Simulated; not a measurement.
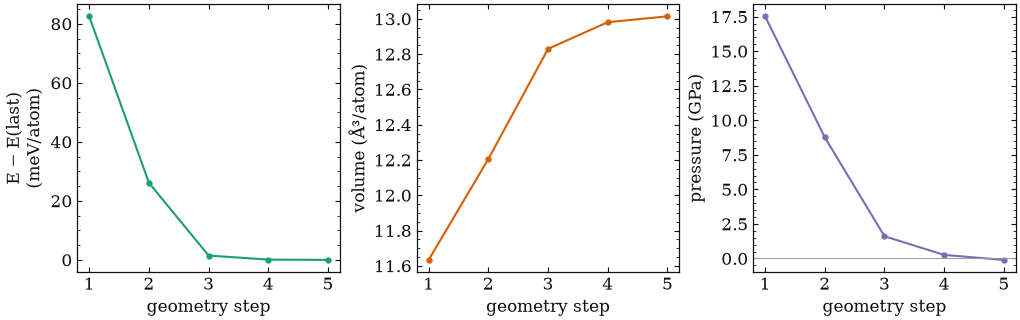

History of a geometry optimisation. The run: Cu (P6/mmm, 1 atom in the cell), by DFT PBE, scalar-relativistic, plane waves, PAW; cutoff 420 eV, 9×9×8 k-mesh, Gaussian smearing of 0.1 eV. Atoms and cell relax. A closing SCF on a freshly chosen basis isn't drawn.

The optimisation met its thresholds at geometry 5, counting the start as the first. The energy fell by about 83 meV/atom from the first step to the last. All forces vanish by symmetry, so only the cell moves. The volume grows from 11.6 to 13.0 Å³ per atom (+12 %), as the pressure goes from 18 GPa to −0.1 GPa.

Time and hardware: the PBE cell relaxation behind this needed 4.3 s of wall time on one thread (processor not recorded). The program was a development build.
